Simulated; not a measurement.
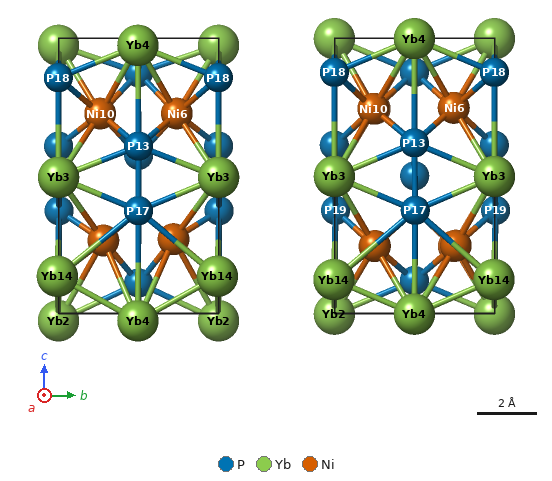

Two geometries of a defect cell of composition YbNi2P2, drawn at one scale. One is the start of a relaxation, the other its converged end. Style: ball-and-stick. Shown: the cell of the calculation (origin shifted), along the a axis.

All numbers below come from DFT PBE, scalar-relativistic, plane waves, PAW. Set-up: plane-wave cutoff 420 eV; k-point mesh 4 × 4 × 2; occupations gaussian; smearing width 0.05 eV; mesh shifted by (0.5, 0.5, 0.5); no spin polarisation; atoms relaxed in a fixed cell; force threshold 0.03 eV/Å; at most 40 steps.

Which of the two is the end point?

The left one is the relaxed one. Atoms near the defect were shaken at random by about 0.03 Å in each direction, so part of the fall in energy undoes that. A P atom moves most: 0.70 Å along +c. By element the largest moves are P 0.70 Å, Ni 0.34 Å, Yb 0.23 Å. The lattice vectors keep their values. Some distances before and after: P–P 3.531 → 2.817 Å, Ni–P 3.022 → 2.338 Å, Ni–P 2.978 → 2.339 Å, Ni–Yb 2.998 → 3.400 Å. New bonds form, among them: Ni–P (2.97 → 2.33 Å), Ni–P (2.98 → 2.34 Å), Ni–P (3.01 → 2.33 Å), Ni–P (3.02 → 2.34 Å). The energy falls by 3.531 eV per cell of the calculation in 6 geometry steps. Largest force component: 3.3 eV/Å at the start, 0.004 eV/Å at the end.

Limits of the set-up: the periodic images lie only 5.5 Å apart, so the values are limited by the cell's size; an element that often carries a moment was run without spin polarisation; 4f states are treated without a Hubbard U.

Cost: the PBE relaxation behind this (20 atoms in its input) took 2.9 min of wall time on 8 threads of Arm Neoverse V2, with a peak memory of 2.2 GiB. Command: `dft run input.yaml --threads 8 --pin off --max-ram 14336MiB --backend cpu --events-out ev --progress --plain --runs-dir out`. The host was shared, and the program was a development build.
